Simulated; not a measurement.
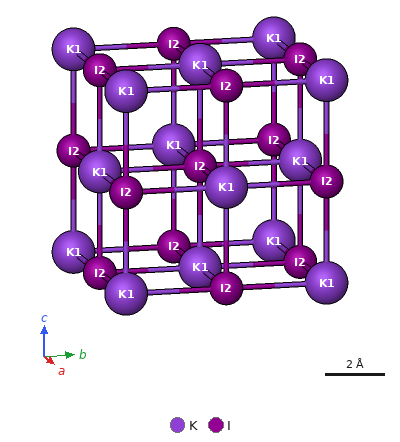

Figure 1. The input geometry (ball-and-stick view of the cell 4 times as large as that of the calculation, set on its symmetry axes, seen slightly off an axis; atoms are numbered from 1 in the order of the input). An atom can appear more than once, as a periodic image.

# Band-structure calculation, with input and output: KI

System: KI (Fm-3m, 2 atoms in the cell).
Method: DFT, PBE, plane waves, PAW, no spin polarisation.

The structure was built on a prototype by a generator. The geometry comes from this level: r2SCAN. Figures and captions count atoms from 1; the log counts them from 0 in places.

What the program printed:
```
scf.n_extra_bands = 4 over 13 filled bands (N_el = 26.0): the run solves 17 bands
Engine: dft, aarch64-unknown-linux-gnu
Pseudopotentials: kind: paw
Pseudopotential: K, paw, valence charge 9, recommended cutoff 420 eV (normal), K.paw
Pseudopotential: I, paw, valence charge 17, recommended cutoff 420 eV (normal), I.paw
Functional definition: PBE
  parameter kappa = 0.804
  parameter beta = 0.06672455060314922
  exchange = pbe_x(kappa = kappa, mu = beta*pi^2/3)
  correlation = pbe_c(beta = beta)
Crystal: 2 atoms, lattice volume = 89.046 Å³
Basis set: ecut = 420 eV, 1807 PW (Γ), exchange–correlation on 72×72×72 points (8 copies of the dense FFT grid, shifted against one another)
Bands: 17, of which v1, the nominal top of the filled ones, is band 13 counted from 1 (12 counted from 0)
Symmetry: 48 space group operations
Space group: Fm-3m (ITA 225), of the structure as read, at distance tolerance 4.5e-5 Å
k-points: 16 of 216
Non-local potential: K, projectors of the file, l = 0: 3, l = 1: 2, l = 2: 2
Non-local potential: I, projectors of the file, l = 0: 2, l = 1: 2, l = 2: 2, l = 3: 2
PAW form: soft (Blöchl's): semilocal exchange-correlation on the pseudo side does not see the compensation charge
PAW one-centre angular grid: K, 110 points (default); XC on 64 Gauss nodes
PAW one-centre angular grid: I, 590 points (default); XC on 64 Gauss nodes
Initial density: superposition of atomic densities (neutral atoms: chi_scale 0, normalization atom), corrected by the library's trained network
Initial wavefunctions: pseudopotential atomic-orbital guess
Functional: x = pbe(κ = 0.804, μ = 0.2195149727645171), c = pbe(β = 0.06672455060314922)
SCF iter   1: F=—  HF=-9053.693447 eV  |F-HF|=—  |Δ(HF+E_count)|=         —  Δρ=2.54e-4  dr2=4.40e-5  ethr=1.77e-3  ⟨swp⟩=7.7  Hψ=1638  notcnv=0
preconditioner: auto → none  [insulator: Δε(μ)=3.937 eV  Ē_g=13.732 eV  σ=0.020 eV  W_gap=1.00  n_scr=14 (ndim 8)  ℏωp=14.7 eV  f_vac=0.141  D(μ)=0.00/eV (n_scr^D=0)  ε∞_Penn≈2.1]
SCF iter   2: F=—  HF=-9053.692822 eV  |F-HF|=—  |Δ(HF+E_count)|=   6.25e-4  Δρ=3.16e-4  dr2=1.70e-4  ethr=1.69e-7  ⟨swp⟩=3.5  Hψ=867  notcnv=0
SCF iter   3: F=—  HF=-9053.692767 eV  |F-HF|=—  |Δ(HF+E_count)|=   5.44e-5  Δρ=1.63e-4  dr2=4.06e-5  ethr=1.69e-7  ⟨swp⟩=2.0  Hψ=480  notcnv=0
SCF iter   4: F=—  HF=-9053.692763 eV  |F-HF|=—  |Δ(HF+E_count)|=   4.82e-6  Δρ=2.53e-5  dr2=8.28e-7  ethr=1.56e-7  ⟨swp⟩=2.0  Hψ=480  notcnv=0
iter 5 did not close the SCF: its close was put off for the readings that it lacked (scf_convergence_deferred on its scf_iter line)
SCF iter   5: F=-9053.692763 eV  HF=-9053.692763 eV  |F-HF|=3.94e-8  |Δ(HF+E_count)|=   9.50e-7  Δρ=5.39e-6  dr2=4.05e-8  ethr=3.18e-9  ⟨swp⟩=2.1  Hψ=481  notcnv=0
SCF iter   6: F=-9053.692763 eV  HF=-9053.692763 eV  |F-HF|=8.37e-9  |Δ(HF+E_count)|=   1.44e-8  Δρ=2.00e-6  dr2=7.76e-9  ethr=1.56e-10  ⟨swp⟩=6.8  Hψ=1763  notcnv=0
SCF 1 converged in 6 iterations: F = -9053.692763 eV  dr2 = 7.76e-9
  greatest PAW one-centre occupation: 0.999 electrons in one spin orbital (limit 2), on the I atom at site 1 (counted from 0), in its partial waves of l = 2
```

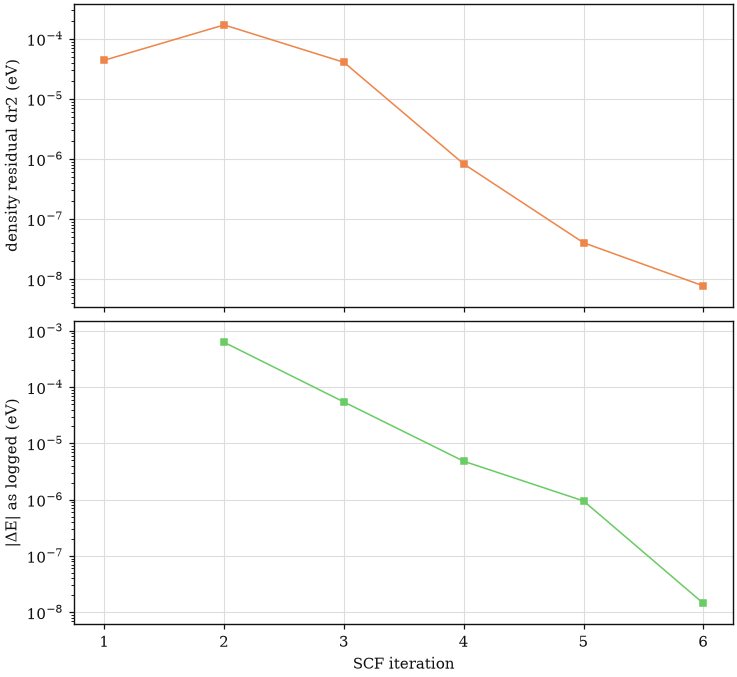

Figure 2. Convergence of the self-consistent field: density residual dr2 and size of the energy change against the SCF iteration. The residual comes down, with one marked jump up, by a factor of about 4, at step 2.

```
NSCF: frozen V_eff on 62 k-points
SCF converged after 6 iterations
Free energy (F): -9053.692763 eV
Harris-Foulkes:  -9053.692763 eV  (|F-HF|=8.37e-9)
Internal energy: -9053.692763 eV  (E = F + TS)
E sigma→0 (E₀):  -9053.692763 eV
Fermi energy:    4.174332 eV
--- Per-component energies (eV) ---
  E_band       = -523.511386
  E_kinetic    = 442.991803
  E_local      = -2841.923853  (includes V_loc(G=0)·N_el)
  E_nonlocal   = -77.405863
  E_hartree    = 1346.833741
  E_xc         = -263.432566
  E_vxc        = -293.730388  (∫ρ·V_xc dr)
  E_paw        = -5599.040751  (= ΣΔE_a)
  E_vpaw       = -447.105238  (= ΣTr[D̂ρ^β])
  E_aug_tail   = 0.000005  (compensation charges beyond the density's cutoff)
  E_ewald      = -2061.715279
  E_smearing   = -0.000000  (= −TS)
  E_closure    = 0.000000  (closes the sum)
  Σ components = -9053.692763   (vs F -9053.692763, Δ=0.00e0)
--- Forces (eV/Å), atoms counted from 1 ---
  atom   1  K     -0.00000000     0.00000000     0.00000000
  atom   2  I      0.00000000    -0.00000000    -0.00000000
  max |Σ_I F_I| component: 6.54e-29 eV/Å
--- Stress (GPa, compression-positive) ---
        0.458662      -0.000000      -0.000000
        0.000000       0.458662       0.000000
        0.000000      -0.000000       0.458662
  P = ⅓ Tr σ = 0.4587 GPa (4.587 kbar)
--- Band table (eV; the first three rows and the last of 16) ---
  k-point 0: bands = ["-40.5385", "-40.5385", "-40.5357", "-40.5357", "-40.5357", "-26.3212", "-9.8081", "-9.8081", "-9.8081", "-8.2969", "2.1904", "2.1904", "2.1904", "6.1347", "8.7009", "8.7009", "8.7009"]
  k-point 1: bands = ["-40.5385", "-40.5385", "-40.5357", "-40.5357", "-40.5357", "-26.3207", "-9.8464", "-9.8087", "-9.8087", "-8.2280", "1.7805", "2.1023", "2.1023", "6.7524", "8.6171", "8.9887", "8.9887"]
  k-point 2: bands = ["-40.5385", "-40.5385", "-40.5357", "-40.5357", "-40.5357", "-26.3198", "-9.9153", "-9.8098", "-9.8098", "-8.0959", "1.1545", "1.9387", "1.9387", "7.5280", "9.1905", "9.6858", "9.6858"]
  k-point 15: bands = ["-40.5385", "-40.5385", "-40.5357", "-40.5357", "-40.5357", "-26.3186", "-9.8483", "-9.8449", "-9.8321", "-8.1167", "1.3349", "1.6386", "1.6576", "7.8695", "8.5639", "9.5854", "10.4740"]
```

File rho_z.tsv:
```
# z_ang	rho[e/angstrom^3]
# format = dft-planar-average/11
# lattice	0.000000000	3.544284798	3.544284798
# lattice	3.544284798	0.000000000	3.544284798
# lattice	3.544284798	3.544284798	0.000000000
# sites	2
# site	19	0.000000000	0.000000000	0.000000000
# site	53	3.544284798	3.544284798	3.544284798
0.000000	3.332760e-1
0.139233	3.261590e-1
0.278465	3.046462e-1
0.417698	2.694371e-1
0.556931	2.251119e-1
0.696163	1.801102e-1
0.835396	1.427954e-1
0.974629	1.187113e-1
1.113861	1.091725e-1
1.253094	1.126468e-1
1.392327	1.268099e-1
1.531559	1.487766e-1
1.670792	1.833383e-1
1.810025	2.486151e-1
1.949257	3.573205e-1
2.088490	4.959576e-1
2.227723	6.308756e-1
2.366955	7.274330e-1
2.506188	7.622766e-1
2.645420	7.274330e-1
2.784653	6.308756e-1
2.923886	4.959576e-1
3.063118	3.573205e-1
3.202351	2.486151e-1
3.341584	1.833383e-1
3.480816	1.487766e-1
3.620049	1.268099e-1
3.759282	1.126468e-1
3.898514	1.091725e-1
4.037747	1.187113e-1
4.176980	1.427954e-1
4.316212	1.801102e-1
4.455445	2.251119e-1
4.594678	2.694371e-1
4.733910	3.046462e-1
4.873143	3.261590e-1
```

File v_z.tsv:
```
# z_ang	v_es[eV]	v_tot[eV]
# format = dft-planar-average/11
# xc	pbe
# density_cutoff_ev	1680
# datasets	K=:simpson_from_first_knot:soft	I=:simpson_from_first_knot:soft
# lattice	0.000000000	3.544284798	3.544284798
# lattice	3.544284798	0.000000000	3.544284798
# lattice	3.544284798	3.544284798	0.000000000
# sites	2
# site	19	0.000000000	0.000000000	0.000000000
# site	53	3.544284798	3.544284798	3.544284798
0.000000	1.671168e0	-5.479000e0
0.139233	1.771311e0	-5.356038e0
0.278465	2.066971e0	-4.995292e0
0.417698	2.540978e0	-4.423073e0
0.556931	3.155365e0	-3.694169e0
0.696163	3.840998e0	-2.902272e0
0.835396	4.494741e0	-2.167755e0
0.974629	4.997823e0	-1.614898e0
1.113861	5.238219e0	-1.372740e0
1.253094	5.155420e0	-1.526331e0
1.392327	4.819886e0	-2.004457e0
1.531559	4.392757e0	-2.627651e0
1.670792	4.026813e0	-3.229850e0
1.810025	3.817381e0	-3.694894e0
1.949257	3.788932e0	-3.965535e0
2.088490	3.908371e0	-4.050839e0
2.227723	4.100599e0	-4.016364e0
2.366955	4.271068e0	-3.949058e0
2.506188	4.338568e0	-3.918206e0
2.645420	4.271068e0	-3.949058e0
2.784653	4.100599e0	-4.016364e0
2.923886	3.908371e0	-4.050839e0
3.063118	3.788932e0	-3.965535e0
3.202351	3.817381e0	-3.694894e0
3.341584	4.026813e0	-3.229850e0
3.480816	4.392757e0	-2.627651e0
3.620049	4.819886e0	-2.004457e0
3.759282	5.155420e0	-1.526331e0
3.898514	5.238219e0	-1.372740e0
4.037747	4.997823e0	-1.614898e0
4.176980	4.494741e0	-2.167755e0
4.316212	3.840998e0	-2.902272e0
4.455445	3.155365e0	-3.694169e0
4.594678	2.540978e0	-4.423073e0
4.733910	2.066971e0	-4.995292e0
4.873143	1.771311e0	-5.356038e0
```

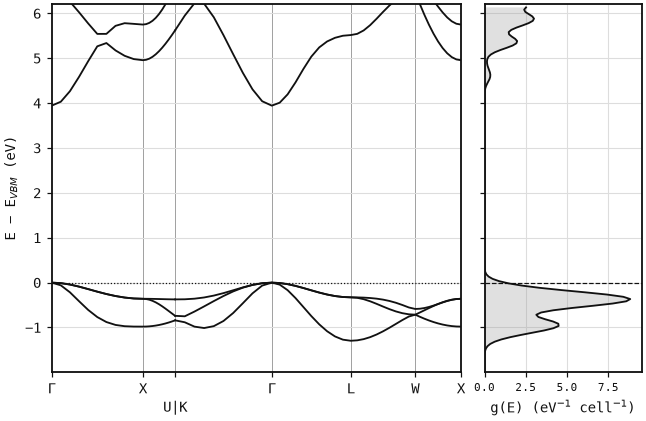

Figure 3. Band structure along Γ–X–U|K–Γ–L–W–X and density of states (the curve is built from the levels of the k mesh with Gaussians 0.3 eV wide, which also blur the band edges), with energies from the valence-band top. There is a gap of 3.94 eV on this path, direct, at Γ.

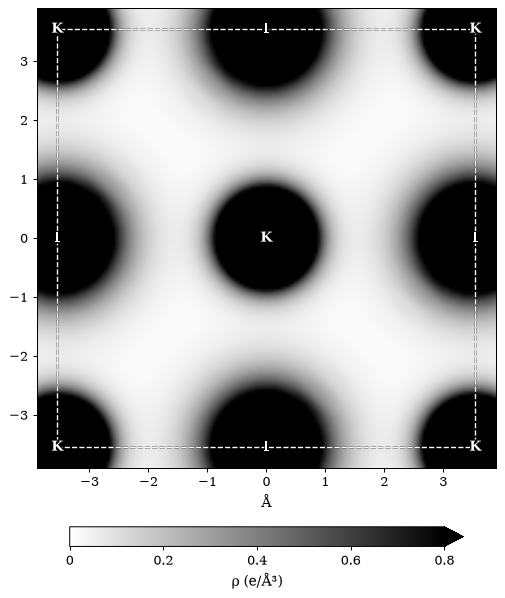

Figure 4. Valence charge density (pseudo) on the (001) plane of the conventional cell. K–I (3.54 Å): ρ at the midpoint is about 0.08 e/Å³, with its minimum of 0.06 e/Å³ about 1.6 Å from K. Away from the nuclei the density in this plane falls to 0.01 e/Å³ at its lowest. The plotted fields are those of the smooth pseudo-waves, so they aren't physical inside the PAW spheres.

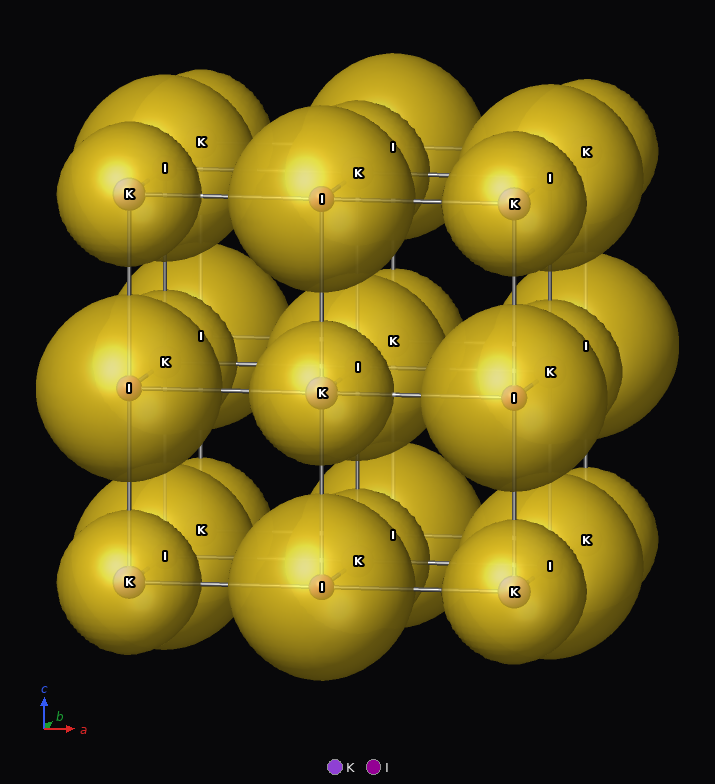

Figure 5. Isosurface of the valence pseudo-density at 0.1 e/Å³ (yellow), seen slightly off an axis. Sticks mark near contacts. The outline is the cell set on symmetry axes. At this value the density breaks into separate islands; it holds about 90 % of the electrons treated as valence (semicore included). It is pinched off along the K–I (3.54 Å) contacts. On the grid the lowest density along these lines, outside the cores, is 0.06 e/Å³ (K–I, 3.54 Å).

This output came from the following input.

Input:
```yaml
crystal:
  lattice:
    - [0.0, 3.544284798, 3.544284798]
    - [3.544284798, 0.0, 3.544284798]
    - [3.544284798, 3.544284798, 0.0]
  atoms:
    - { symbol: K, position: [0.0, 0.0, 0.0] }
    - { symbol: I, position: [0.5, 0.5, 0.5] }
kpoints:
  mp_grid: { grid: [6, 6, 6] }
  band_path:
    path:
      - [[0.0, 0.0, 0.0], [0.5, 4.582447314578e-35, 0.5], [0.625, 0.25, 0.625]]
      - [[0.375, 0.375, 0.75], [0.0, 0.0, 0.0], [0.5, 0.5, 0.5], [0.5, 0.25, 0.75], [0.5, 4.582447314578e-35, 0.5]]
    npoints: 10
hamiltonian:
  xc: pbe
scf:
  occupations: { method: fermi_dirac, width: 0.02 }
  n_extra_bands: 4
output:
  forces: true
  stress: true
  eigenvalues: true
  write_density: true
  write_potential: true
  elf: true
  volumetric_format: npy
```

Run as:
```bash
dft run input.yaml --threads 2 --pin off --max-ram 2211MiB --backend cpu --events-out ev --progress --plain --runs-dir out
```

Key numbers:

| quantity | value |
| --- | --- |
| outcome | converged |
| space group (tolerance 0.01 Å) | Fm-3m (225) |
| electrons treated | 26 |
| free energy | −9053.6928 eV |
| Fermi energy | 4.174 eV |
| gap on the k-point mesh | 3.94 eV |
| pressure | 0.46 GPa |
| largest force (length of the vector) | under 0.001 eV/Å |
| hardware | 2 threads of Arm Neoverse V1, 24 GiB of memory available, shared host |
| wall time | 2.4 s (CPU time 4.5 s) |
| peak memory | 0.33 GiB |

Spin-orbit coupling is left out, which matters for I.
